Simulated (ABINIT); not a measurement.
# FeO: what the fields show

Input

```
# Pseudopotentials
pp_dirpath "./"
pseudos "Fe.GGA_PBE-JTH.xml, O.GGA_PBE-JTH.xml"

# Structure
acell 2.90290551 2.9029055106 2.83309195 Angstrom
rprim
     1.0000000000     0.0000000000     0.0000000000
    -0.4999999982     0.8660254048     0.0000000000
     0.0000000000     0.0000000000     1.0000000000
ntypat 2
znucl 26 8
natom 2
typat 1 2
xred
     0.0000000000     0.0000000000     0.0000000000
     0.6666666667     0.3333333333     0.5000000000

# Plane-wave basis
ecut 26.0
pawecutdg 48.0
pawxcdev 0

# k points
kptopt 1
ngkpt 10 10 9
nshiftk 1
shiftk 0.0 0.0 0.0

# Exchange and correlation
ixc 11

# Bands and occupations
nband 16
occopt 3
tsmear 0.05 eV

# Spin
nsppol 2
spinat
     0.0000000000     0.0000000000     4.0000000000
     0.0000000000     0.0000000000     0.0000000000

# SCF cycle
nstep 100
tolvrs 1.0e-9

# Output
iomode 3
prtwf 0
prteig 0
prtebands 0
enunit 1
prtden 1
prtvha 1
prtvclmb 1
prtpot 1
```

Run with:

```sh
abinit run.abi > log 2>&1
```

Below, planes, directions and counts refer to the conventional cell (a = 2.90 Å, b = 2.90 Å, c = 2.83 Å, α = 90.00°, β = 90.00°, γ = 120.00°).

Space group P-6m2; a generated structure, not necessarily the stable one; built by placing these elements on a known structure type; computed pressure about −11 GPa in this cell; spin-polarised.

These are results of Kohn-Sham DFT of a periodic cell, PBE, JTH PAW PBE v2.0 in ABINIT 10.8.3, not measurements.

In a PAW calculation such maps are meaningful between the atoms, not at the nuclei.

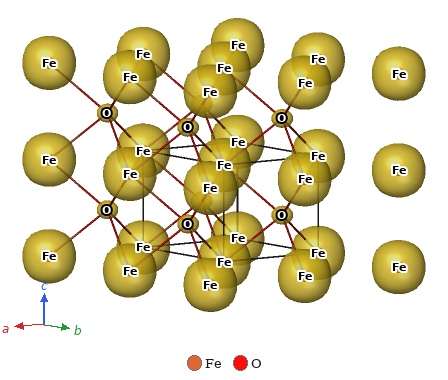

Figure 1. Isosurface of the spin density at +0.5 e/Å³ (yellow), seen at an oblique angle. Sticks mark near contacts.

### Where is the spin, and how is it ordered?

The largest spin moments sit on Fe: +3.6 μB in one cell of 2 atoms, with smaller moments on other sites: O (up to +0.33 μB): parallel main moments, as they must be, since the calculation's own cell holds one magnetic site. The cell of the calculation (2 atoms) carries 4.0 μB of net spin moment.

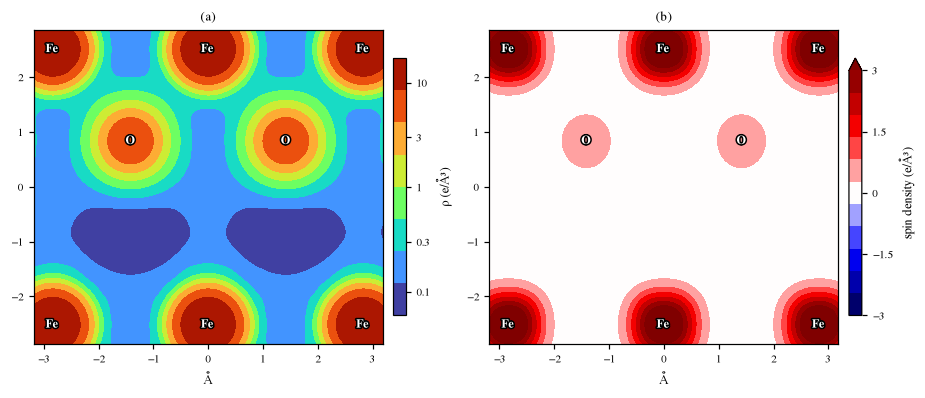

Figure 2. (a) valence charge density (pseudo); (b) spin density (up minus down) on the (110) plane of the conventional cell.

### What do the fields say about this system?

The section cuts through Fe and O sites. Fe–O (2.19 Å): ρ at the midpoint is about 0.37 e/Å³. Between the atoms the lowest density in this plane is 0.06 e/Å³.

Run time: the PBE single point behind this (2 atoms in its input) took 94 s (wall time) on one thread of Arm Neoverse V1. The host was shared, so the time is rough.
